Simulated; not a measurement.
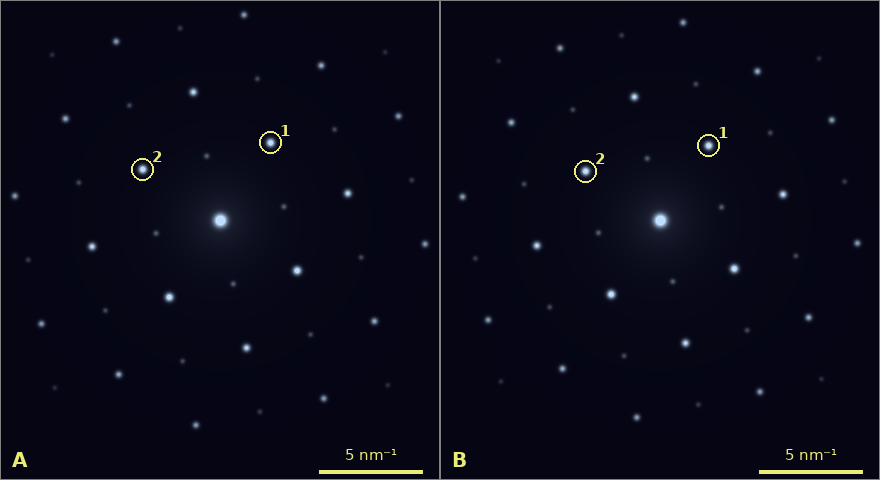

Kinematic electron diffraction patterns (120 kV, B = 0.5 Å², same scale) along [001] of the run's own cell, for the start and the end of one relaxation of CdSe with DFT PBE, scalar-relativistic, plane waves, PAW. k mesh 6×6×6. The start is a generated model structure, and the relaxation ends in the nearest stationary point of its symmetry, not necessarily the ground state. Spot 1 is -2 0 0 and spot 2 is 0 -2 0 in both.

Start structure:

```yaml
crystal:
  lattice:
    - [4.43718, 0.00000, 0.00000]
    - [0.00000, 4.43718, 0.00000]
    - [0.00000, 0.00000, 6.07907]
  atoms:
    - { symbol: Cd, position: [0.00000, 0.00000, 0.00000] }
    - { symbol: Cd, position: [0.50000, 0.50000, 0.00000] }
    - { symbol: Se, position: [0.00000, 0.50000, 0.26020] }
    - { symbol: Se, position: [0.50000, 0.00000, 0.73980] }
```

> Which pattern belongs to the start structure, and which to the relaxed one?

A is the start: its cell gives d(1) = 2.219 Å, d(2) = 2.219 Å and an angle of 90.0°. B is the relaxed structure, with d(1) = 2.305 Å (+3.9 %), d(2) = 2.305 Å (+3.9 %) and 90.0°.

> What did the relaxation do to the structure and the energy?

The volume changed by -2.9 % to 29.06 Å³ an atom; with the mean shift removed, the atoms moved by up to 0.08 Å relative to the cell; the space group stayed P4/nmm (No. 129); the free energy fell by 12 meV an atom. Relaxed cell: a = 4.610 Å, b = 4.610 Å, c = 5.470 Å, α = 90.00°, β = 90.00°, γ = 90.00°.

The PBE cell relaxation behind this (4 atoms in its input) needed 50 s on one thread of AMD EPYC 9R45 (Zen 5), with a peak memory of 0.5 GiB. Command: `dft run input.yaml --threads 1 --pin off --max-ram 2560MiB --backend cpu --events-out ev --progress --plain --runs-dir out`. The host was shared, so the time is rough. The program was a development build.
